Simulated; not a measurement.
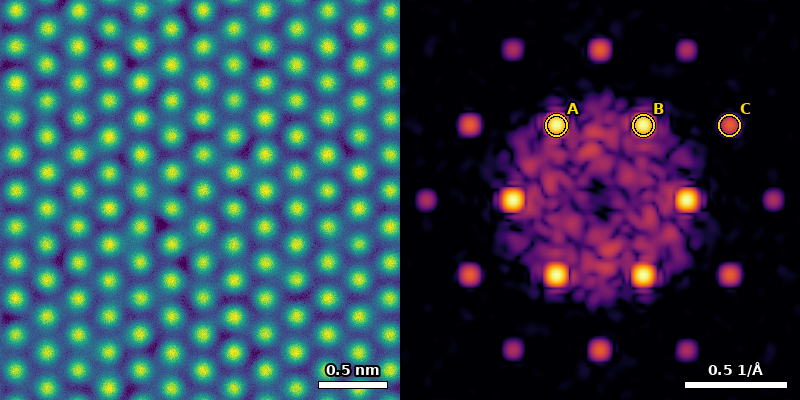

Z-contrast image of CdTe (F-43m, No. 216) along [111]. Simulated incoherent Z contrast: every atom adds Z^1.8 spread by a probe of 1.22 Å full width; channelling and multiple scattering are left out. The display is stretched by a gamma of 0.65; percentages refer to the linear signal. Shot noise and the speckle of an amorphous layer were added. Structure used: coordinates from a relaxation with the program, DFT, PAW plane waves, pbe; the starting structure was generated, so it need not be a known form of this composition.

The right panel is the modulus of the image's Fourier transform on a logarithmic scale.

a = 6.616 Å, b = 6.616 Å, c = 6.616 Å, α = 90.00°, β = 90.00°, γ = 90.00°

### Index the marked spots and give their plane spacings (the zone axis points at the viewer; indices equivalent by symmetry, or all signs reversed, are as good).

A: (2 -2 0), d = 2.34 Å; B: (0 -2 2), d = 2.34 Å; C: (-2 -2 4), d = 1.35 Å. A and B enclose 60°, and every spot obeys the zone law hu + kv + lw = 0 for [111].

The run behind this (2 atoms in its input) needed 19 s on 2 threads of Arm Neoverse V1, with a peak memory of 0.4 GiB. The command was `dft run input.yaml --threads 2 --pin off --max-ram 2560MiB --backend cpu --events-out ev --progress --plain --runs-dir out`. The host was shared, so the time is rough. The program was a development build.
